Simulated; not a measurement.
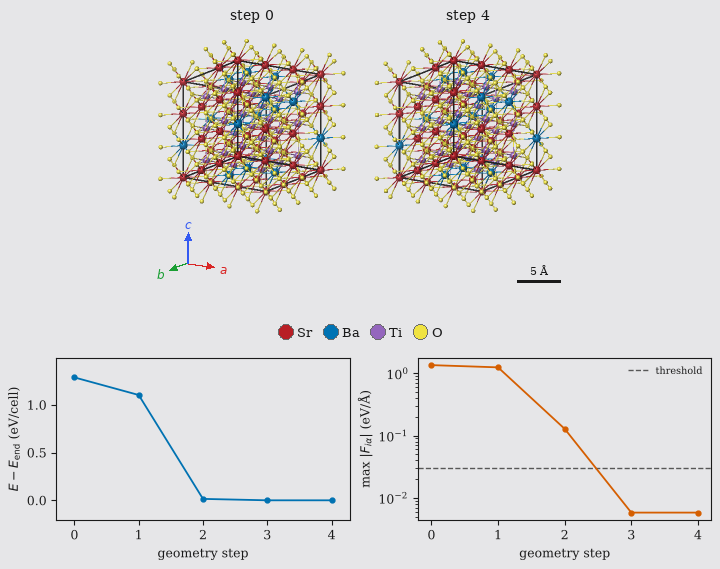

First and last geometry of a relaxation of a crystal of Sr19Ba8Ti27O81 (a generated structure, set up in P1), with the history of the run. Style: ball-and-stick. Shown: the cell of the calculation, from a free direction.

Computed with DFT, PBEsol, PAW, plane waves. (plane-wave cutoff 420 eV; k-point mesh 1 × 1 × 1; mesh shifted by (0.5, 0.5, 0.5); no spin polarisation; cell relaxed at fixed shape; force threshold 0.03 eV/Å; at most 80 steps)

Question: Read the history and describe the run.

Answer: It converged. After 4 geometry steps the energy has fallen by 1.287 eV per cell of the calculation. Largest force component: 1.4 eV/Å at the start, 0.0058 eV/Å at the end. Pressure: 0.05 GPa at the start and −0.01 GPa at the end. The largest move relative to the cell is that of an O atom, 0.092 Å along [−1 −1 3]. Largest moves by element: O 0.092 Å, Ti 0.069 Å, Sr 0.060 Å, Ba 0.051 Å. The drawn cell changes as follows: a = b = c 11.748 → 11.741 Å (−0.1 %); the volume changes by −0.2 %. Some distances before and after: Ba–O 2.695 → 2.801 Å, O–Sr 2.841 → 2.736 Å, O–Sr 2.857 → 2.759 Å, O–Sr 2.684 → 2.772 Å. Among the angles between lasting bonds that change: O–Ti–O 174.8° → 179.8°, Ti–O–Ti 175.2° → 179.8°, O–Ti–O 174.8° → 179.3°. The space group stays P1 (No. 1).

| step | E − E(0), meV/atom | largest force component, eV/Å | pressure, GPa |
| --- | --- | --- | --- |
| 0 | 0.00 | 1.3580 | 0.05 |
| 1 | -1.36 | 1.2503 | 0.06 |
| 2 | -9.43 | 0.1286 | 0.04 |
| 3 | -9.53 | 0.0058 | 0.00 |
| 4 | -9.53 | 0.0058 | -0.01 |

The run behind this (135 atoms in its input) needed 6.9 s (wall time) on one NVIDIA GB200 GPU, with 8 threads of Arm Neoverse V2. The command was `dft run in.yaml --threads 8 --pin off --max-ram 118750MiB --runs-dir r --events-out ev --progress --plain --backend cuda --devices 0, --max-vram 170GiB`. The host was shared, so the time is rough. The program was a development build.
